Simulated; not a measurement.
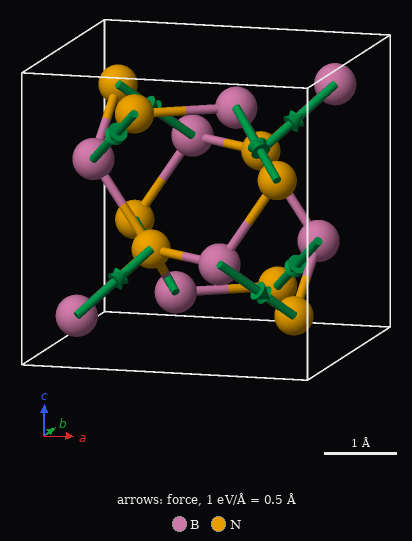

Starting geometry of solid BN (a generated structure, set up in Pa-3) (coarse preliminary run) with the computed forces as green arrows. Style: ball-and-stick. Shown: the cell of the calculation, slightly off an axis.

These are results of DFT PBE, scalar-relativistic, plane waves, PAW, not measurements. Settings: plane-wave cutoff 420 eV; k-point mesh 4 × 4 × 4; occupations gaussian; smearing width 0.1 eV; no spin polarisation; cell and atoms relaxed; force threshold 0.04 eV/Å; at most 70 steps.

> What follows when this structure is relaxed?

It isn't relaxed: the largest force vector, on B atoms, is 1.97 eV/Å. The atoms end up moving mostly along the starting forces (cosine between the two patterns 0.94). After 7 accepted moves (9 points after the start) the energy has fallen by 9.813 eV per cell of the calculation. The largest force component goes from 1.1 to 0.0038 eV/Å. The pressure goes from 156.30 to 0.05 GPa. At 2 points the geometry stayed and the basis and grid were re-selected for the new cell (energy shift of 0.516 eV per cell of the calculation at most each time). The largest moves relative to the cell, 0.093 Å, are those of B atoms. By element the largest moves are B 0.093 Å, N 0.033 Å. The volume changes by +33.0 %, with a = b = c 4.140 → 4.553 Å (+10.0 %). Near-neighbour distances that change, for instance: B–B 2.136 → 2.534 Å, B–N 1.490 → 1.662 Å, B–N 1.449 → 1.468 Å. Bond angles that change, for instance: N–B–N 98.8° → 102.3°, N–B–N 117.7° → 115.6°, B–N–B 98.8° → 101.0°. The space group stays Pa-3 (No. 205). Cost: 18 s on 1 thread of Intel(R) Xeon(R) Platinum 8559C (Emerald Rapids), with other jobs on the host, peak memory 0.42 GiB.
